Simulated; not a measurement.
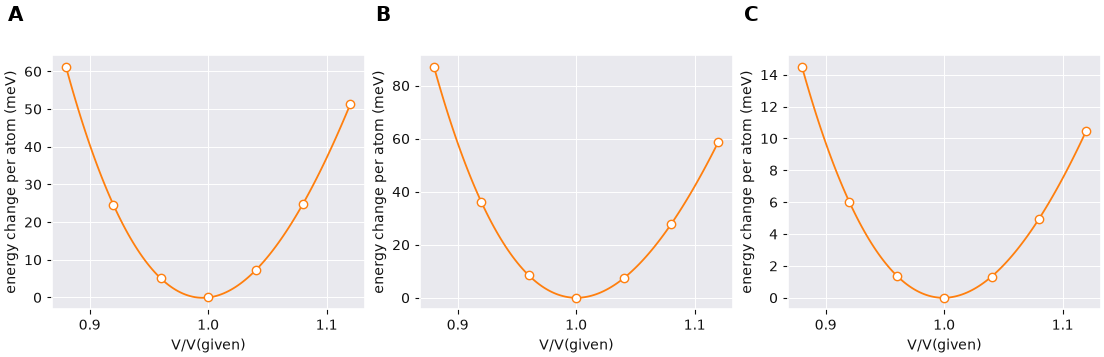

Each panel shows the energy change per atom against V/V(given) for one of these solids: B, Fm-3m (No. 225), 6.0 Å³/atom; Li, P6/mmm (No. 191), 21.2 Å³/atom; Sc, Fm-3m (No. 225), 25.5 Å³/atom.

Computed with an electronic-structure code: plane-wave DFT, scalar-relativistic PAW made under PBE with cores redone for the functional, no dispersion; the given relaxed cell is scaled uniformly, energy at zero smearing counts from the unscaled cell, pressure at the given Fermi-Dirac smearing is positive in compression. Level: revPBE, no spin polarisation.

Question: Which panel belongs to which solid?

Answer: A is Sc (energy change per atom from 0.00 meV to 61.18 meV, V0 25.42 Å³/atom, B0 48.7 GPa); B is B (energy change per atom from 0.00 meV to 87.05 meV, V0 5.963 Å³/atom, B0 264 GPa); C is Li (energy change per atom from 0.00 meV to 14.49 meV, V0 21.16 Å³/atom, B0 12.9 GPa).

Cost: 21 timed runs behind this (revPBE equation of state) took 0.46 to 1.5 s of wall time each (median 0.66 s), on 2 threads of Arm Neoverse V2 or Intel Xeon 6975P-C (Granite Rapids), where recorded. Some hosts were shared, so the times are rough. The program was a development build.
